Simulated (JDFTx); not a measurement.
Geometry relaxation, with input and output: Al (part 1 of 2)

Al (Pm-3m, 1 atom in the cell), computed with Kohn-Sham DFT of a periodic cell, AM05, SG15-PBE-1.2, no spin polarisation (JDFTx 1.7.0 (patched build)).

The structure was built on a prototype by a generator; it need not be a known phase.

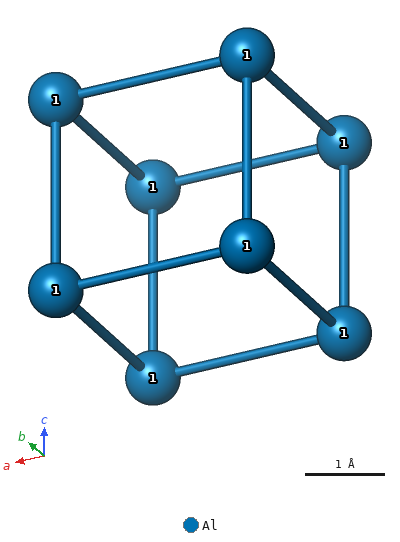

Figure 1. The structure as given in the input (ball-and-stick view of the cell of the calculation, seen at an oblique angle; atoms are numbered from 1 in the order of the input). Near neighbours in the crystal (not all of them lie inside the picture): Al has 6 Al at 2.72 Å.

The input:
```
lattice \
    2.7217600000     0.0000000000     0.0000000000 \
    0.0000000000     2.7217600000     0.0000000000 \
    0.0000000000     0.0000000000     2.7217600000
latt-scale 1.889726124626 1.889726124626 1.889726124626
coords-type Lattice
ion Al     0.0000000000     0.0000000000     0.0000000000 1

ion-species pseudo/Al.upf
elec-cutoff 40
elec-ex-corr gga-x-am05 gga-c-am05
kpoint-folding 5 5 5
elec-smearing Fermi 0.0018374661
elec-n-bands 11
electronic-SCF nIterations 100 energyDiffThreshold 1e-09
electronic-minimize nIterations 30 energyDiffThreshold 1e-7
forces-output-coords Cartesian
lattice-minimize nIterations 40 energyDiffThreshold 1e-6

dump-name run.$VAR
dump End Ecomponents EigStats BandEigs Kpoints Forces Stress ElecDensity KEdensity
```

Run on 1 thread of Arm Neoverse V2, 24 GiB of memory available, shared host.

Command:
```bash
jdftx -c 1 -i Al.in -o Al.out
```

Log:
```
*************** JDFTx 1.7.0 (patched build) ***************

Input parsed successfully to the following command list (including defaults):

basis kpoint-dependent
coords-type Lattice
core-overlap-check vector
coulomb-interaction Periodic
davidson-band-ratio 1.1
dump End Forces ElecDensity KEdensity BandEigs EigStats Ecomponents Stress Kpoints
dump-name run.$VAR
elec-cutoff 40
elec-eigen-algo Davidson
elec-ex-corr gga-x-am05 gga-c-am05
elec-n-bands 11 1
elec-smearing Fermi 0.00183747
electronic-minimize  \
	dirUpdateScheme      FletcherReeves \
	linminMethod         DirUpdateRecommended \
	nIterations          30 \
	history              15 \
	knormThreshold       0 \
	maxThreshold         no \
	energyDiffThreshold  1e-07 \
	nEnergyDiff          2 \
	convergeAll          no \
	alphaTstart          1 \
	alphaTmin            1e-10 \
	updateTestStepSize   yes \
	alphaTreduceFactor   0.1 \
	alphaTincreaseFactor 3 \
	nAlphaAdjustMax      3 \
	wolfeEnergy          0.0001 \
	wolfeGradient        0.9 \
	abortOnFailedStep    no \
	fdTest               no
electronic-scf  \
	nIterations	100 \
	energyDiffThreshold	1e-09 \
	residualThreshold	1e-07 \
	mixFraction	0.5 \
	qMetric	0.8 \
	history	10 \
	nEigSteps	2 \
	eigDiffThreshold	1e-08 \
	mixedVariable	Density \
	qKerker	0.8 \
	qKappa	-1 \
	verbose	no \
	mixFractionMag	1.5
exchange-regularization WignerSeitzTruncated
fluid None
fluid-ex-corr lda-TF lda-PZ
fluid-gummel-loop 10 1.000000e-05
fluid-minimize  \
	dirUpdateScheme      PolakRibiere \
	linminMethod         DirUpdateRecommended \
	nIterations          100 \
	history              15 \
	knormThreshold       0 \
	maxThreshold         no \
	energyDiffThreshold  0 \
	nEnergyDiff          2 \
	convergeAll          no \
	alphaTstart          1 \
	alphaTmin            1e-10 \
	updateTestStepSize   yes \
	alphaTreduceFactor   0.1 \
	alphaTincreaseFactor 3 \
	nAlphaAdjustMax      3 \
	wolfeEnergy          0.0001 \
	wolfeGradient        0.9 \
	abortOnFailedStep    no \
	fdTest               no
fluid-solvent H2O 55.338 ScalarEOS \
	epsBulk 78.4 \
	pMol 0.92466 \
	epsInf 1.77 \
	Pvap 1.06736e-10 \
	sigmaBulk 4.62e-05 \
	Rvdw 2.61727 \
	Res 1.42 \
	tauNuc 343133 \
	poleEl 15 7 1
forces-output-coords Cartesian
ion Al   0.000000000000000   0.000000000000000   0.000000000000000 1
ion-species pseudo/Al.upf
ion-width 0
ionic-minimize  \
	dirUpdateScheme      L-BFGS \
	linminMethod         DirUpdateRecommended \
	nIterations          0 \
	history              15 \
	knormThreshold       0.0001 \
	maxThreshold         no \
	energyDiffThreshold  1e-06 \
	nEnergyDiff          2 \
	convergeAll          no \
	alphaTstart          1 \
	alphaTmin            1e-10 \
	updateTestStepSize   yes \
	alphaTreduceFactor   0.1 \
	alphaTincreaseFactor 3 \
	nAlphaAdjustMax      3 \
	wolfeEnergy          0.0001 \
	wolfeGradient        0.9 \
	abortOnFailedStep    no \
	fdTest               no
kpoint   0.000000000000   0.000000000000   0.000000000000  1.00000000000000
kpoint-folding 5 5 5
latt-move-scale 1 1 1
latt-scale 1.88973 1.88973 1.88973
lattice  \
	   2.721760000000000    0.000000000000000    0.000000000000000  \
	   0.000000000000000    2.721760000000000    0.000000000000000  \
	   0.000000000000000    0.000000000000000    2.721760000000000
lattice-minimize  \
	dirUpdateScheme      L-BFGS \
	linminMethod         DirUpdateRecommended \
	nIterations          40 \
	history              15 \
	knormThreshold       0 \
	maxThreshold         no \
	energyDiffThreshold  1e-06 \
	nEnergyDiff          2 \
	convergeAll          no \
	alphaTstart          1 \
	alphaTmin            1e-10 \
	updateTestStepSize   yes \
	alphaTreduceFactor   0.1 \
	alphaTincreaseFactor 3 \
	nAlphaAdjustMax      3 \
	wolfeEnergy          0.0001 \
	wolfeGradient        0.9 \
	abortOnFailedStep    no \
	fdTest               no
lcao-params -1 1e-06 0.00183747
pcm-variant GLSSA13
perturb-minimize  \
	nIterations            0 \
	algorithm              MINRES \
	residualTol            0.0001 \
	residualDiffThreshold  0.0001 \
	CGBypass               no \
	recomputeResidual      no
spintype no-spin
subspace-rotation-factor 1 yes
symmetries automatic
symmetry-threshold 0.0001

---------- Setting up symmetries ----------

Found 48 point-group symmetries of the bravais lattice
Found 48 space-group symmetries with basis
Applied RMS atom displacement 0 bohrs to make symmetries exact.

---------- Initializing the Grid ----------
R =
[      5.14338            0            0  ]
[            0      5.14338            0  ]
[            0            0      5.14338  ]
unit cell volume = 136.065
G =
[    1.22161          0          0  ]
[          0    1.22161          0  ]
[          0          0    1.22161  ]
Minimum fftbox size, Smin = [  32  32  32  ]
Chosen fftbox size, S = [  32  32  32  ]

---------- Exchange Correlation functional ----------
Initialized LibXC exchange functional 'Armiento & Mattsson 05'
Initialized LibXC correlation functional 'Armiento & Mattsson 05'

---------- Setting up pseudopotentials ----------
Width of ionic core gaussian charges (only for fluid interactions / plotting) set to 0

Reading pseudopotential file 'pseudo/Al.upf':
  'Al' pseudopotential, 'PBE' functional
  Generated using ONCVPSP code by D. R. Hamann
  11 valence electrons, 0 orbitals, 4 projectors, 602 radial grid points, with lMax = 1
  Core radius for overlap checks: 2.11 bohrs.

Initialized 1 species with 1 total atoms.

Folded 1 k-points by 5x5x5 to 125 k-points.

---------- Setting up k-points, bands, fillings ----------
Reduced to 10 k-points under symmetry.
Computing the number of bands and number of electrons
Calculating initial fillings.
nElectrons:  11.000000   nBands: 11   nStates: 10

----- Setting up reduced wavefunction bases (one per k-point) -----
average nbasis = 1643.624 , ideal nbasis = 1644.107

---------- Setting up ewald sum ----------
Optimum gaussian width for ewald sums = 2.051912 bohr.
Real space sum over 1331 unit cells with max indices [  5  5  5  ]
Reciprocal space sum over 1331 terms with max indices [  5  5  5  ]

---------- Allocating electronic variables ----------
Initializing wave functions:  (No orbitals for LCAO)  bandwidth-limited random numbers

--------- Lattice Minimization ---------

Setting the auxilliary hamiltonian equal to the subspace hamiltonian.

-------- Electronic minimization -----------
Will mix electronic density at each iteration.
	FillingsUpdate:  mu: +0.885538120  nElectrons: 11.000000
	FillingsUpdate:  mu: -0.151072572  nElectrons: 11.000000
SCF: Cycle:  0   F: -64.588987038593487   dF: -3.363e+01   |Residual|: 2.827e+00   |deigs|: 3.151e+00
	FillingsUpdate:  mu: -0.168507556  nElectrons: 11.000000
SCF: Cycle:  1   F: -66.883194470634322   dF: -2.294e+00   |Residual|: 2.570e+00   |deigs|: 4.436e-01
	FillingsUpdate:  mu: +0.230627646  nElectrons: 11.000000
SCF: Cycle:  2   F: -68.937205183422108   dF: -2.054e+00   |Residual|: 4.522e-01   |deigs|: 1.399e+00
	FillingsUpdate:  mu: +0.303748312  nElectrons: 11.000000
SCF: Cycle:  3   F: -69.011067299897292   dF: -7.386e-02   |Residual|: 4.805e-01   |deigs|: 4.555e-01
	FillingsUpdate:  mu: +0.303054706  nElectrons: 11.000000
SCF: Cycle:  4   F: -69.029635246210702   dF: -1.857e-02   |Residual|: 2.551e-01   |deigs|: 4.922e-02
	FillingsUpdate:  mu: +0.289199432  nElectrons: 11.000000
SCF: Cycle:  5   F: -69.044691689882512   dF: -1.506e-02   |Residual|: 1.050e-01   |deigs|: 1.359e-01
	FillingsUpdate:  mu: +0.288973617  nElectrons: 11.000000
SCF: Cycle:  6   F: -69.042292346133479   dF: +2.399e-03   |Residual|: 1.844e-01   |deigs|: 1.630e-02
	FillingsUpdate:  mu: +0.291442905  nElectrons: 11.000000
SCF: Cycle:  7   F: -69.045691297697175   dF: -3.399e-03   |Residual|: 4.024e-02   |deigs|: 5.612e-02
	FillingsUpdate:  mu: +0.291561104  nElectrons: 11.000000
SCF: Cycle:  8   F: -69.045695268236088   dF: -3.971e-06   |Residual|: 3.209e-02   |deigs|: 8.576e-04
	FillingsUpdate:  mu: +0.291303861  nElectrons: 11.000000
SCF: Cycle:  9   F: -69.045777756632305   dF: -8.249e-05   |Residual|: 3.075e-03   |deigs|: 6.757e-03
	FillingsUpdate:  mu: +0.291271403  nElectrons: 11.000000
SCF: Cycle: 10   F: -69.045778843696283   dF: -1.087e-06   |Residual|: 6.836e-04   |deigs|: 8.222e-04
	FillingsUpdate:  mu: +0.291284618  nElectrons: 11.000000
SCF: Cycle: 11   F: -69.045778941633444   dF: -9.794e-08   |Residual|: 4.294e-04   |deigs|: 2.429e-04
	FillingsUpdate:  mu: +0.291275530  nElectrons: 11.000000
SCF: Cycle: 12   F: -69.045778958224460   dF: -1.659e-08   |Residual|: 1.812e-04   |deigs|: 1.628e-04
	FillingsUpdate:  mu: +0.291275111  nElectrons: 11.000000
SCF: Cycle: 13   F: -69.045778959852569   dF: -1.628e-09   |Residual|: 1.736e-04   |deigs|: 5.488e-06
	FillingsUpdate:  mu: +0.291276518  nElectrons: 11.000000
SCF: Cycle: 14   F: -69.045778960821352   dF: -9.688e-10   |Residual|: 1.010e-04   |deigs|: 1.436e-05
	FillingsUpdate:  mu: +0.291278205  nElectrons: 11.000000
SCF: Cycle: 15   F: -69.045778961817504   dF: -9.962e-10   |Residual|: 4.975e-05   |deigs|: 1.793e-05
SCF: Converged (|Delta E|<1.000000e-09 for 2 iters).

WARNING: filled levels still moved by 2.5e-05 Eh in the last cycle and may be farther than that from their end: converge the SCF further.
Setting wave functions to eigenvectors of Hamiltonian
# Lattice vectors:
R =
[      5.14338            0            0  ]
[            0      5.14338            0  ]
[            0            0      5.14338  ]
unit cell volume = 136.065

# Strain tensor in Cartesian coordinates:
[            0            0            0  ]
[            0            0            0  ]
[            0            0            0  ]

# Stress tensor in Cartesian coordinates [Eh/a0^3]:
[  6.26164e-05            0            0  ]
[            0  6.26164e-05            0  ]
[            0            0  6.26164e-05  ]

# Ionic positions in lattice coordinates:
ion Al   0.000000000000000   0.000000000000000   0.000000000000000 1

# Forces in Cartesian coordinates:
force Al   0.000000000000000   0.000000000000000   0.000000000000000 1

# Energy components:
   Eewald =      -33.3742529043545773
       EH =       19.0940627673994747
     Eloc =      -61.4071830358455628
      Enl =      -15.1003097843703813
      Exc =       -7.6312247668418962
       KE =       29.3733433686899090
-------------------------------------
     Etot =      -69.0455643553230232
       TS =        0.0002146064944788
-------------------------------------
        F =      -69.0457789618175042

LatticeMinimize: Iter:   0  F: -69.045778961817504  |grad|_K:  2.869e-03

-------- Electronic minimization -----------
Will mix electronic density at each iteration.
	FillingsUpdate:  mu: +0.291278205  nElectrons: 11.000000
	FillingsUpdate:  mu: +0.291725252  nElectrons: 11.000000
SCF: Cycle:  0   F: -69.045785818405221   dF: -9.381e-06   |Residual|: 2.831e-03   |deigs|: 8.389e-07
	FillingsUpdate:  mu: +0.291691226  nElectrons: 11.000000
SCF: Cycle:  1   F: -69.045786728349015   dF: -9.099e-07   |Residual|: 1.202e-03   |deigs|: 5.115e-04
	FillingsUpdate:  mu: +0.291663545  nElectrons: 11.000000
SCF: Cycle:  2   F: -69.045786987421849   dF: -2.591e-07   |Residual|: 1.254e-04   |deigs|: 3.889e-04
	FillingsUpdate:  mu: +0.291663607  nElectrons: 11.000000
SCF: Cycle:  3   F: -69.045786993705462   dF: -6.284e-09   |Residual|: 6.087e-05   |deigs|: 1.521e-05
	FillingsUpdate:  mu: +0.291660249  nElectrons: 11.000000
SCF: Cycle:  4   F: -69.045786994298211   dF: -5.927e-10   |Residual|: 3.136e-05   |deigs|: 1.956e-05
	FillingsUpdate:  mu: +0.291660975  nElectrons: 11.000000
SCF: Cycle:  5   F: -69.045786994506130   dF: -2.079e-10   |Residual|: 4.783e-06   |deigs|: 1.061e-05
SCF: Converged (|Delta E|<1.000000e-09 for 2 iters).

Setting wave functions to eigenvectors of Hamiltonian
LatticeMinimize: 	Wolfe criterion not satisfied: alpha: 1  (E-E0)/|gdotd0|: -0.975819  gdotd/gdotd0: 0.961537 (taking cubic step)

-------- Electronic minimization -----------
Will mix electronic density at each iteration.
	FillingsUpdate:  mu: +0.291660975  nElectrons: 11.000000
	FillingsUpdate:  mu: +0.292554441  nElectrons: 11.000000
SCF: Cycle:  0   F: -69.045798160176730   dF: -3.773e-05   |Residual|: 5.640e-03   |deigs|: 3.313e-06
	FillingsUpdate:  mu: +0.292487395  nElectrons: 11.000000
SCF: Cycle:  1   F: -69.045801270228381   dF: -3.110e-06   |Residual|: 2.401e-03   |deigs|: 1.013e-03
	FillingsUpdate:  mu: +0.292431910  nElectrons: 11.000000
SCF: Cycle:  2   F: -69.045802284568907   dF: -1.014e-06   |Residual|: 2.764e-04   |deigs|: 7.781e-04
	FillingsUpdate:  mu: +0.292432138  nElectrons: 11.000000
SCF: Cycle:  3   F: -69.045802305942473   dF: -2.137e-08   |Residual|: 1.434e-04   |deigs|: 3.002e-05
	FillingsUpdate:  mu: +0.292425078  nElectrons: 11.000000
SCF: Cycle:  4   F: -69.045802306699372   dF: -7.569e-10   |Residual|: 1.131e-04   |deigs|: 4.944e-05
	FillingsUpdate:  mu: +0.292426679  nElectrons: 11.000000
SCF: Cycle:  5   F: -69.045802308234158   dF: -1.535e-09   |Residual|: 1.269e-05   |deigs|: 3.053e-05
	FillingsUpdate:  mu: +0.292426735  nElectrons: 11.000000
SCF: Cycle:  6   F: -69.045802308264001   dF: -2.984e-11   |Residual|: 1.959e-06   |deigs|: 3.485e-06
	FillingsUpdate:  mu: +0.292426645  nElectrons: 11.000000
SCF: Cycle:  7   F: -69.045802308266445   dF: -2.444e-12   |Residual|: 5.496e-06   |deigs|: 2.911e-07
SCF: Converged (|Delta E|<1.000000e-09 for 2 iters).

Setting wave functions to eigenvectors of Hamiltonian
# Lattice vectors:
R =
[      5.13841            0            0  ]
[            0      5.13841            0  ]
[            0            0      5.13841  ]
unit cell volume = 135.671
```

Timing: the AM05 cell relaxation behind this took 14 s (wall time) on one thread of Arm Neoverse V2. The machine was shared, so the time is rough.
